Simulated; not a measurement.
Sb2Au: several calculations on one system

Part 1: Relaxation

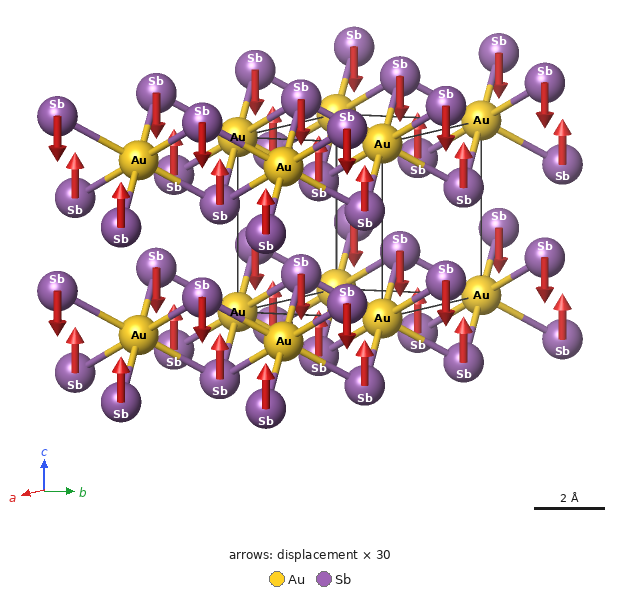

A relaxation of solid Sb$_{2}$Au (built on the CdI2 type). The starting structure is drawn; red arrows show the displacements (the part carried along by the change of the cell is left out), 30 times their true length.

A ball-and-stick model of the cell of the calculation, repeated 2 × 1 × 1 with one cell outlined, seen from a free direction.

Case: volume × 1.040.

Level of theory: DFT PBE, scalar-relativistic, plane waves, PAW.

The input:
```yaml
crystal:
  lattice:
    - [4.2416074277, 0.0, 0.0]
    - [-2.1208037138, 3.6733397853, 0.0]
    - [0.0, 0.0, 5.1233222248]
  atoms:
    - { symbol: Au, position: [0.0, 0.0, 0.0] }
    - { symbol: Sb, position: [0.3333333333, 0.6666666667, 0.2830874983] }
    - { symbol: Sb, position: [0.6666666667, 0.3333333333, 0.7169125017] }
basis:
  ecutwfc: 420
  ecutrho_ratio: 4
kpoints:
  mp_grid: { grid: [10, 10, 8] }
hamiltonian:
  xc: pbe
scf:
  occupations: { method: gaussian, width: 0.05 }
output:
  forces: true
  stress: true
  eigenvalues: true
  write_density: true
  write_potential: true
  elf: true
  volumetric_format: npy
relax:
  f_tol: 0.01
  max_steps: 40
  cell: { stress_tol: 0.1, fix: [volume] }
```

Run as
```bash
dft run input.yaml --threads 2 --pin off --max-ram 2662MiB --backend cpu --events-out ev --progress --plain --runs-dir out
```

Q: Which element moves most?

A: Antimony: up to 0.045 Å, against 0.000 Å for gold.

Q: What did the optimiser do to the structure, and how much energy did it gain?

A: The largest moves relative to the cell, 0.045 Å, are those of Sb2 and Sb3. Sb3 goes along +c. Au stays in place. The drawn cell changes at constant volume: a = b 4.242 → 4.233 Å (−0.2 %), c 5.123 → 5.144 Å (+0.4 %). Among the contacts that change: Au1–Sb2 2.846 → 2.822 Å. The space group stays P-3m1 (No. 164). The energy falls by 3.6 meV per cell of the calculation in 3 accepted moves (5 points after the start). Largest force component: 0.064 eV/Å at the start, 0.003 eV/Å at the end. Pressure: −2.40 GPa at the start and −1.67 GPa at the end. The line search rejected the trial step at point 2 of the run, counted from 0. At 1 point the geometry stayed and the basis and grid were re-selected for the new cell (energy shift of less than 0.05 meV per cell of the calculation at most each time).

Part 2: Relaxation

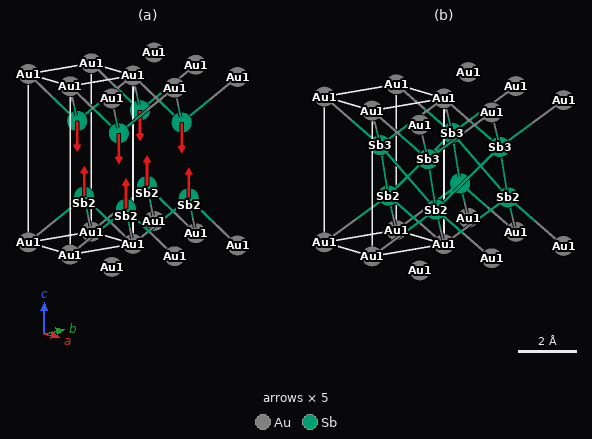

The structure of solid Sb$_{2}$Au (built on the CdI2 type) before (left) and after (right) a relaxation, at one scale. The red arrows give the displacements (the part carried along by the change of the cell is left out), magnified 5 times.

A ball-and-stick model of the cell of the calculation, repeated 2 × 2 × 1 with one cell outlined, seen slightly off an axis.

Method: DFT PBE, scalar-relativistic, plane waves, PAW. (plane-wave cutoff 420 eV; k-point mesh 10 × 10 × 6; occupations gaussian; smearing width 0.05 eV; no spin polarisation; cell and atoms relaxed; force threshold 0.01 eV/Å; at most 60 steps)

**What changed between the two?**

The largest moves relative to the cell, 0.23 Å, are those of Sb2 and Sb3. Sb3 goes along −c. Au stays in place. The drawn cell changes as follows: a = b 3.644 → 4.168 Å (+14.4 %), c 5.879 → 5.088 Å (−13.5 %); the volume changes by +13.2 %. Some distances before and after: Sb2–Sb3 3.596 → 3.171 Å, Au1–Sb2 2.573 → 2.842 Å. Among the angles between lasting bonds that change: Sb2–Au1–Sb3 89.8° → 85.7°, Au1–Sb2–Au1 90.2° → 94.3°, Sb2–Au1–Sb2 90.2° → 94.3°. The space group stays P-3m1 (No. 164). After 9 accepted moves (11 points after the start) the energy has fallen by 546 meV per atom. The largest force component goes from 3 to 0.0044 eV/Å. The pressure goes from 28.64 to −0.03 GPa. At 2 points the geometry stayed and the basis and grid were re-selected for the new cell (energy shift of 5.8 meV per atom at most each time).

Part 3: A change

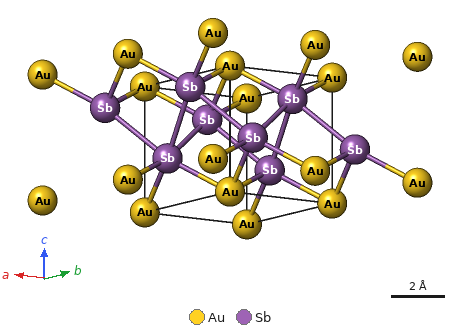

Reference structure: a crystal of Sb₂Au (built on the CdI2 type). A ball-and-stick model of the cell of the calculation, repeated 2 × 2 × 1 with one cell outlined, seen from a free direction.

These are results of an electronic-structure code, DFT PBE, scalar-relativistic, plane waves, PAW, not measurements. (plane-wave cutoff 420 eV; k-point mesh 10 × 10 × 8; occupations gaussian; smearing width 0.05 eV; no spin polarisation)

Change: The cell is strained by −1.0 % along a and none across it (volume −1.0 %), the atoms keeping their fractional coordinates. No relaxation follows.

Input file:
```yaml
crystal:
  lattice:
    - [4.1464993647, 0.0, 0.0]
    - [-2.0732496823, 3.6272462491, 0.0]
    - [0.0, 0.0, 5.0522688914]
  atoms:
    - { symbol: Au, position: [0.0, 0.0, 0.0] }
    - { symbol: Sb, position: [0.3333333333, 0.6666666667, 0.2873086958] }
    - { symbol: Sb, position: [0.6666666667, 0.3333333333, 0.7126913042] }
basis:
  ecutwfc: 420
  ecutrho_ratio: 4
kpoints:
  mp_grid: { grid: [10, 10, 8] }
hamiltonian:
  xc: pbe
scf:
  occupations: { method: gaussian, width: 0.05 }
output:
  forces: true
  stress: true
  eigenvalues: true
```

Launched with:
```bash
dft run input.yaml --threads 2 --pin off --max-ram 2662MiB --backend cpu --events-out ev --progress --plain --runs-dir out
```

### What is the effect?

Among the bonded contacts that change: Au–Sb 2.820 → 2.805 to 2.820 Å, Sb–Sb 3.235 → 3.222 to 3.235 Å. The space group (tolerance 0.01 Å) goes from P-3m1 (No. 164) to C2/m (No. 12). The energy changes by less than 1 meV per atom. The pressure goes from 0.0 to 0.8 GPa. The principal stresses (compression positive) are 1.2 GPa along a, 0.9 GPa roughly along [1 3 −2], 0.4 GPa roughly along [1 2 2]. The largest forces, 0.044 eV/Å, act on Sb2 and Sb3.

Wall-clock times with 3 atoms in the input: PBE single point, 10 s; PBE fixed-volume relaxation, 36 s; PBE cell relaxation (2 runs), 37 to 44 s each. They ran on 2 threads of Arm Neoverse V2. Each time covers all that its run computed. The hosts were shared with other jobs. The program was a development build.
